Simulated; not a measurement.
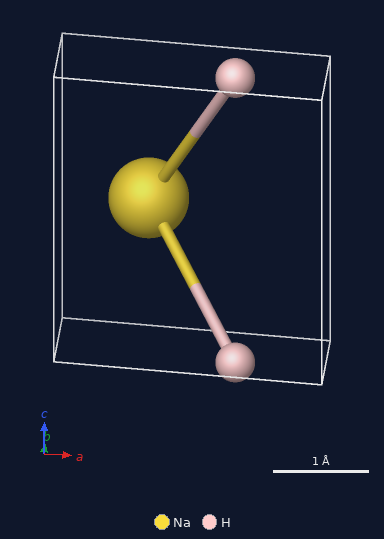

Normal modes of solid NaH (a generated structure), space group P-6m2 (No. 187), at the zone centre. Style: ball-and-stick. Shown: the cell of the calculation, from a free direction.

The calculation used DFT PBE, scalar-relativistic, plane waves, PAW. Settings: plane-wave cutoff 420 eV; k-point mesh 12 × 12 × 10; occupations fixed; no spin polarisation.

Frequencies are those without the non-analytic (LO–TO) term.

Which optical modes does it have, at what frequencies, and is it stable there?

The calculation's cell holds 2 atoms, so there are 3 optical modes, in 2 levels. The optical modes span E′ + A₂″. No level is unstable.

```tsv
level	symmetry	frequency (cm⁻¹)	activity
1	E′	453	infrared- and Raman-active
2	A₂″	481	infrared-active
```

The displacement patterns (one member of each degenerate set):

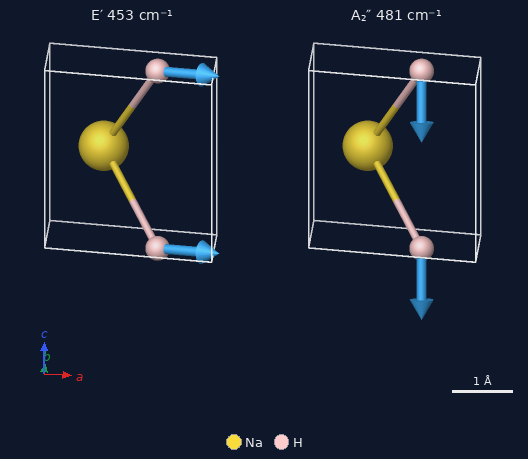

Run time: the PBE phonon run behind this took 69 s of wall time on one thread of Arm Neoverse V1, with a peak memory of 0.63 GiB. The host was shared, so the time is rough. The program was a development build.
